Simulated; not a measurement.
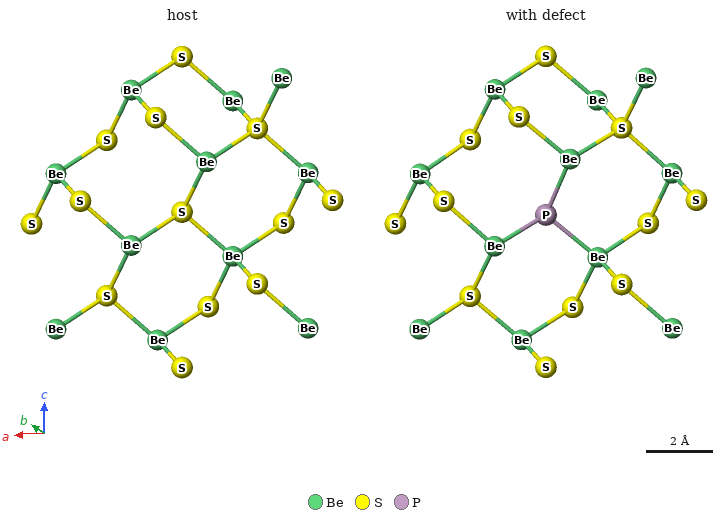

Left: perfect BeS. Right: the same region with one point defect, after relaxing the atoms in a supercell of 64 sites. A ball-and-stick model of the atoms within 5.4 Å of one point, in a slice 3.4 Å thick across the line of sight, seen from a free direction.

The calculation used DFT, PBEsol, PAW, plane waves. Set-up: plane-wave cutoff 420 eV; k-point mesh 1 × 1 × 1; mesh shifted by (0.25, 0.25, 0.25); collinear spin. Fermi-Dirac smearing of 0.01 eV. The axes drawn are those of the host's conventional cell.

### Which defect is it?

A sulfur atom is replaced by phosphorus.

The charge state of the cell is 0.

### How does the lattice respond?

In the host the S atom has 4 Be at 2.09 Å; the P atom ends with 4 Be at 2.09 to 2.19 Å. Of the host's atoms, a beryllium atom moves furthest from its site, by 0.10 Å. The P atom itself moves about 0.09 Å from where it was put, the exact value depending on how a shift of the host is counted. The cell's net moment is 1.00 μB.

A run of the PBEsol relaxation behind this (64 atoms in its input) took 3.6 s on one NVIDIA GB200 GPU, with 8 threads of Arm Neoverse V2. The machine was shared, and the program was a development build.
